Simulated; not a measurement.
Input

```
crystal:
  lattice:
    - [4.5912174568, 0.0, 0.0]
    - [0.0, 4.5912174568, 0.0]
    - [0.0, 0.0, 2.9390359389]
  atoms:
    - { symbol: Ti, position: [0.0, 0.0, 0.0] }
    - { symbol: Ti, position: [0.5, 0.5, 0.5] }
    - { symbol: O, position: [0.3044396943, 0.3044396943, 0.0] }
    - { symbol: O, position: [0.1955603057, 0.8044396943, 0.5] }
    - { symbol: O, position: [0.6955603057, 0.6955603057, 0.0] }
    - { symbol: O, position: [0.8044396943, 0.1955603057, 0.5] }
basis:
  ecutwfc: 420
kpoints:
  mp_grid: { grid: [6, 6, 10] }
  band_path:
    path:
      - [0.0, 0.0, 0.0]
      - [0.0, 0.5, 0.0]
      - [0.5, 0.5, 0.0]
      - [0.0, 0.0, 0.5]
      - [0.0, 0.5, 0.5]
      - [0.5, 0.5, 0.5]
    npoints: 1
hamiltonian:
  xc: pbesol
scf:
  occupations: { method: gaussian, width: 0.02 }
  n_extra_bands: 6
output:
  forces: true
  stress: true
  eigenvalues: true
  write_density: true
  write_potential: true
  elf: true
  volumetric_format: npy
```

Launched as:

```sh
dft run input.yaml --threads 2 --pin off --max-ram 5120MiB --backend cpu --events-out ev --progress --plain --runs-dir out
```

Below, planes, directions and counts refer to the conventional cell (a = 4.59 Å, b = 4.59 Å, c = 2.94 Å, α = 90.00°, β = 90.00°, γ = 90.00°).

Space group P4₂/mnm; a generated structure, not necessarily the stable one; computed without spin polarisation.

Method: DFT PBEsol, scalar-relativistic, plane waves, PAW.

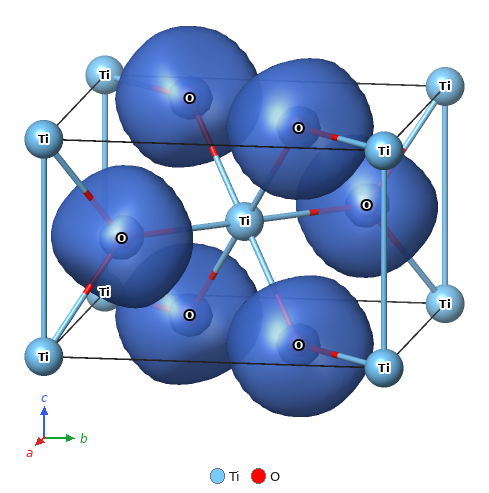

TiO2. Isosurface of the electron localisation function at 0.6 (blue), seen slightly off an axis. Only the valence region is drawn (cores and ρ < 0.01 e/Å³ removed). Sticks mark near contacts.

What do the ELF domains correspond to?

The surface consists of four regions wrapped around O (the valence shell of each), counted in one cell of 6 atoms. Regions shared between cells count once.

Values along the shortest contacts:
Ti–O (1.94 Å): the ELF peaks at about 0.80 in the valence shell of O, 0.6 Å from its nucleus, and is about 0.20 at the midpoint (no localised pair shows between them). Ti–Ti (2.94 Å): the ELF is about 0.10 at the midpoint: no shared electron pair shows on this line.

The run behind this (6 atoms in its input) took 13 s of wall time on 2 threads of Intel Xeon at 2.5 GHz (Skylake/Cascade Lake), with a peak memory of 0.41 GiB. The host was shared, and the program was a development build.
